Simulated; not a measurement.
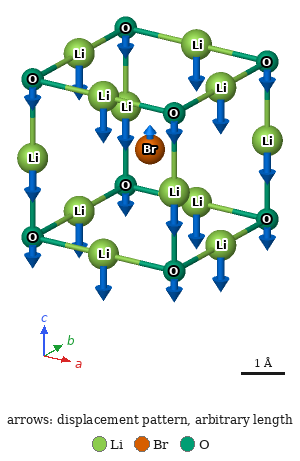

The lowest optical mode of a crystal of Li$_{3}$BrO (a generated structure), space group Pm-3m (No. 221), at the zone centre. The blue arrows are the displacements of the atoms (eigenvector over the root of the mass), of arbitrary overall length and sign. A ball-and-stick model of the cell of the calculation, seen from a free direction. Only the shorter bonds are drawn.

All numbers below come from DFT PBE, scalar-relativistic, plane waves, PAW.

Input
```yaml
crystal:
  lattice:
    - [3.987118033, 0.0, 0.0]
    - [0.0, 3.987118033, 0.0]
    - [0.0, 0.0, 3.987118033]
  atoms:
    - { symbol: Li, position: [0.0, 0.0, 0.5] }
    - { symbol: Li, position: [0.5, 0.0, 0.0] }
    - { symbol: Li, position: [0.0, 0.5, 0.0] }
    - { symbol: Br, position: [0.5, 0.5, 0.5] }
    - { symbol: O, position: [0.0, 0.0, 0.0] }
basis:
  ecutwfc: 420
kpoints:
  mp_grid: { grid: [6, 6, 6] }
hamiltonian:
  xc: pbe
scf:
  occupations: { method: fixed }
output:
  eigenvalues: true
phonons:
  method: dfpt
  dielectric: true
  rigid_motions: translations
  eigenvectors: true
  qmesh: [2, 2, 2]
  temperatures: { t_max: 1000, t_step: 100 }
  qpath:
    path:
      - [[0.0, 0.0, 0.0], [0.0, 0.5, 0.0], [0.5, 0.5, 0.0], [0.0, 0.0, 0.0], [0.5, 0.5, 0.5], [0.0, 0.5, 0.0]]
      - [[0.5, 0.5, 0.5], [0.5, 0.5, 0.0]]
    npoints: 8
```

Launched with:
```bash
dft run input.yaml --threads 1 --pin off --max-ram 2048MiB --backend cpu --events-out ev --progress --plain --runs-dir out
```

Frequencies are those without the non-analytic (LO–TO) term.

### Is this crystal at a minimum with respect to the drawn distortion?

Yes: this softest mode has a real frequency, and so have all others here. That speaks for this wave vector alone: the rest of the zone isn't judged here. This is the T₁u mode (triply degenerate; one member of the set is drawn) at 4.60 THz, the lowest optical level, infrared-active by symmetry. The Li and O sublattices move against the Br sublattice, along c; the kinetic energy is shared as Li 52 %, Br 31 %, O 17 %. Its infrared intensity is 10 (D/Å)²/amu for the set.

The PBE phonon run behind this took 3.2 min on one thread of Arm Neoverse V2, with a peak memory of 0.71 GiB. The host was shared, so the time is rough. The program was a development build.
